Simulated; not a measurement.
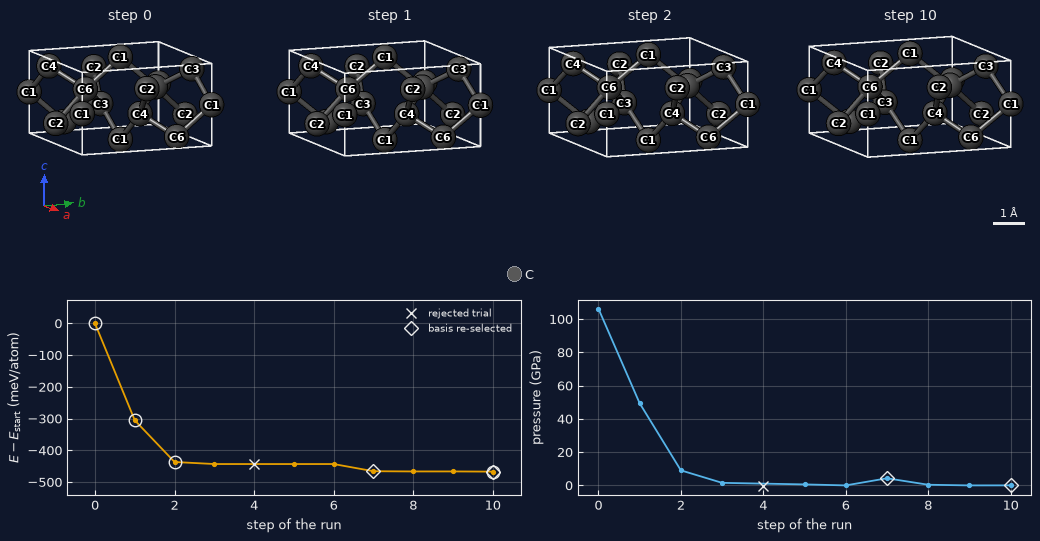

Frames of a relaxation of crystalline C (a generated structure, set up in I4_122) (coarse preliminary run), marked on the history of the run. The picture is a ball-and-stick view of the conventional cell (2 times the calculation's cell), seen slightly off an axis. Lengths and directions refer to the drawn axes.

Method: DFT PBE, scalar-relativistic, plane waves, PAW.

The input:
```yaml
crystal:
  lattice:
    - [-2.28188775, 2.28188775, 1.36457302]
    - [2.28188775, -2.28188775, 1.36457302]
    - [2.28188775, 2.28188775, -1.36457302]
  atoms:
    - { symbol: C, position: [0.5, 0.5, 0.0] }
    - { symbol: C, position: [0.25, 0.75, 0.5] }
    - { symbol: C, position: [0.82517507, 0.625, 0.70017507] }
    - { symbol: C, position: [0.92482493, 0.125, 0.29982493] }
    - { symbol: C, position: [0.375, 0.17482493, 0.29982493] }
    - { symbol: C, position: [0.875, 0.07517507, 0.70017507] }
basis:
  ecutwfc: 420
kpoints:
  mp_grid: { grid: [8, 8, 8] }
hamiltonian:
  xc: pbe
scf:
  occupations: { method: gaussian, width: 0.1 }
  lower_state_search: "off"
output:
  forces: true
  stress: true
  eigenvalues: true
relax:
  adjacent_minimum: "off"
  f_tol: 0.04
  max_steps: 70
  cell: { stress_tol: 0.4 }
```

Launched with:
```bash
dft run input.yaml --threads 1 --pin off --max-ram 2560MiB --backend cpu --events-out ev --progress --plain --runs-dir out
```

Q: What happens along the run?

A: The largest moves relative to the cell, 0.11 Å, are those of C3, C4, C5 and C6. C4 goes along +b. Cell: a = b 4.564 → 5.046 Å (+10.6 %), c 2.729 → 2.871 Å (+5.2 %). Volume +28.6 %. Near-neighbour distances that change, for instance: C3–C5 2.052 → 2.405 Å, C1–C3 1.549 → 1.697 Å. Bond angles that change, for instance: C3–C2–C5 102.7° → 94.9°, C1–C4–C2 163.1° → 155.4°, C3–C2–C6 130.7° → 136.0°. The space group stays I4_122 (No. 98). The energy falls by 467 meV per atom in 7 accepted moves (10 points after the start). Largest force component: 2.3 eV/Å at the start, 0.0004 eV/Å at the end. Pressure: 106.32 GPa at the start and 0.02 GPa at the end. The line search rejected the trial step at point 4 of the run, counted from 0. At 2 points the geometry stayed and the basis and grid were re-selected for the new cell (energy shift of 22.6 meV per atom at most each time). The run took 2.3 min on 1 thread of Intel(R) Xeon(R) Processor @ 2.50GHz (Skylake/Cascade Lake), on a shared host, peak memory 0.35 GiB. Energy changes below include the shifts from bases selected anew. From step 0 to 1: C atoms move most (0.04 Å), volume +10.4 %, energy −305 meV per atom. From step 1 to 2: C atoms move most (0.05 Å), volume +11.2 %, energy −131 meV per atom. From step 2 to 10: C atoms move most (0.02 Å), volume +4.8 %, energy −30.3 meV per atom.

```
step  E − E(0), meV/atom  largest force component, eV/Å  pressure, GPa  volume, Å³/atom                      note
   0                0.00                         2.3286         106.32            4.737                          
   1             -305.26                         1.6979          49.45            5.230                          
   2             -436.56                         0.4210           9.06            5.814                          
   3             -442.98                         0.0091           1.54            5.974                          
   4             -442.82                         0.1721          -0.63            5.999                  rejected
   5             -443.02                         0.0125           0.60            5.991                          
   6             -442.98                         0.0004           0.00            6.003                          
   7             -465.61                         0.0074           4.28            6.003  same geometry, new basis
   8             -466.33                         0.0013           0.40            6.083                          
   9             -466.28                         0.0002           0.00            6.091                          
  10             -466.88                         0.0004           0.02            6.091  same geometry, new basis
```
